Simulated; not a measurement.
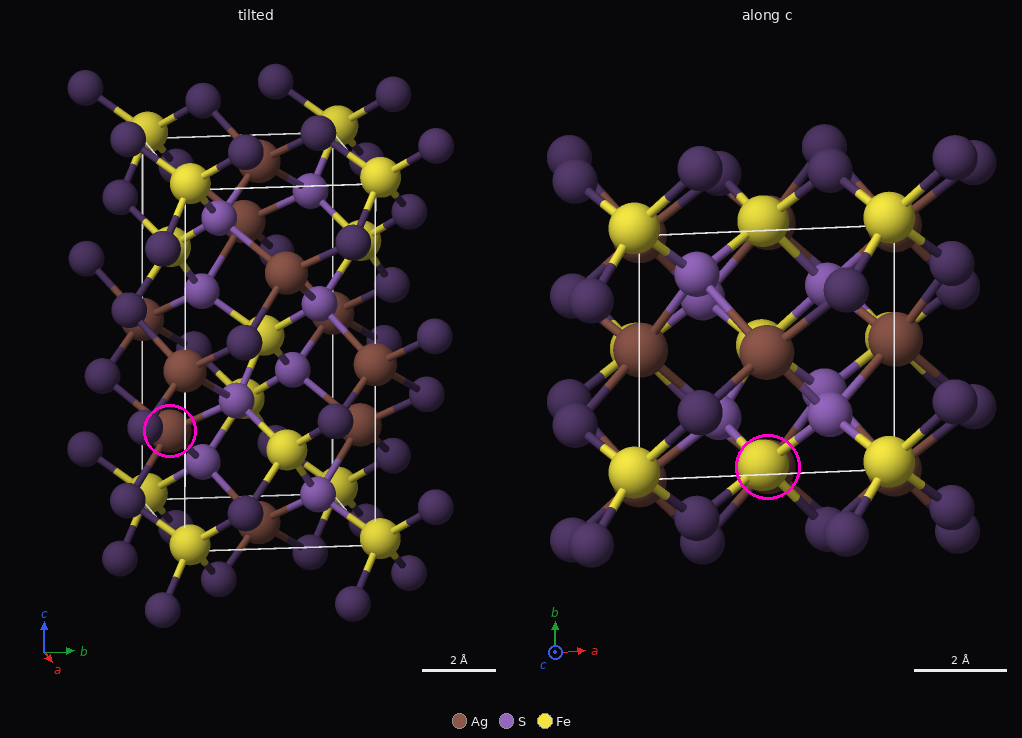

The image is a ball-and-stick drawing of a crystal, viewed slightly off an axis and along the c axis. The frame is the drawn cell (a repeat of the simulation cell); atoms at its boundary are shown with their periodic copies. The bonded neighbours beyond the faces are included, in fainter colours.

The box has a = 5.562 Å, b = 5.319 Å, c = 10.322 Å, α = 90.70°, β = 89.76°, γ = 87.58°.

Sticks join Ag–S up to 2.94 Å, Fe–S up to 2.70 Å (cut-off distances).

The composition is FeAgS2.

**What are the neighbours of Fe?**

Four S in a distorted tetrahedral arrangement at about 2.1 to 2.4 Å.

**Give the element and the coordination of the marked atom.**

It is a silver atom, bonded to four S in a distorted tetrahedral arrangement at about 2.3 to 2.7 Å.

**Which atoms are bonded to S?**

Each S has two Ag and two Fe in a distorted tetrahedral arrangement (about 2.3 to 2.7 Å to Ag, 2.1 to 2.4 Å to Fe).

**Describe the bonded network.**

The bonds build a three-dimensional framework.

**From which higher-symmetry structure does this one deviate slightly?**

It is a distorted form of a body-centred tetragonal structure, space group I-42d (No. 122) within 0.60 Å: chalcopyrite.

Note that this is a known structure type with the cell strained and the atoms shaken on purpose, and that it hasn't been relaxed. A calculation with the program used it as input.

At this level of theory the cell isn't at rest (compressed, at 10 GPa), so its distances can differ from those at equilibrium, the more so the softer the solid.

The run behind this (8 atoms in its input) needed 3.4 min on one thread of Arm Neoverse V1, with a peak memory of 1.2 GiB. Launch command: `dft run input.yaml --threads 1 --pin off --max-ram 2560MiB --backend cpu --events-out ev --progress --plain --runs-dir out`. The host was shared, so the time is rough. The program was a development build.
